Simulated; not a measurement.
```
Zr Si
1.0
     5.53204    0.00000    0.00000
    -2.76602    4.79088    0.00000
     0.00000    0.00000    4.70715
Zr Si
3 2
Direct
  0.50000 0.00000 0.00000
  0.00000 0.50000 0.00000
  0.50000 0.50000 0.00000
  0.00000 0.00000 0.75210
  0.00000 0.00000 0.24790
```

Space group P6/mmm; a structure generated by program, which may or may not match a known phase.

Theory: DFT PBE, scalar-relativistic, plane waves, PAW.

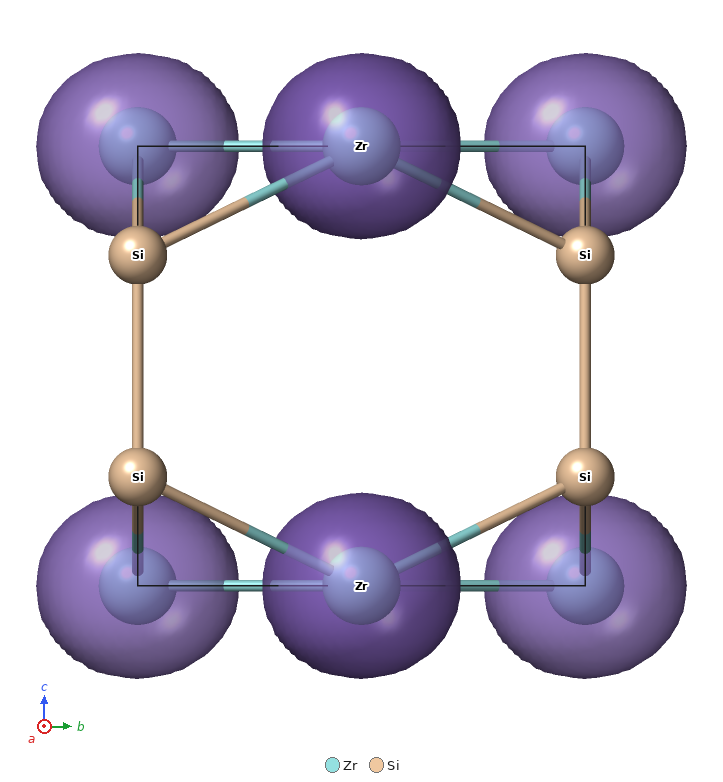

Zr3Si2. Isosurface of the valence charge density (pseudo) at 0.5 e/Å³ (purple), seen along the a axis. Sticks mark near contacts.

Core electrons are frozen (PAW), and the valence fields are smoothed inside the atomic spheres.

Question: Which contacts does the surface bridge?

Answer: At this value the density breaks into separate islands; it holds about 55 % of the electrons treated as valence (semicore included). It bridges none of the near contacts. It is pinched off along the sampled Si–Si (2.33 Å), Zr–Zr (2.77 Å) and Zr–Si (3.00 Å) contacts. On the grid the lowest density along these lines, outside the cores, is 0.42 e/Å³ (Si–Si, 2.33 Å), 0.33 e/Å³ (Zr–Zr, 2.77 Å) and 0.22 e/Å³ (Zr–Si, 3.00 Å).

Timing: the PBE single point behind this (5 atoms in its input) took 2.9 min on one thread of Intel Xeon at 2.5 GHz (Skylake/Cascade Lake), with a peak memory of 0.72 GiB. Command: `dft run input.yaml --threads 1 --pin off --max-ram 2560MiB --backend cpu --events-out ev --progress --plain --runs-dir out`. The host was shared, and the program was a development build.
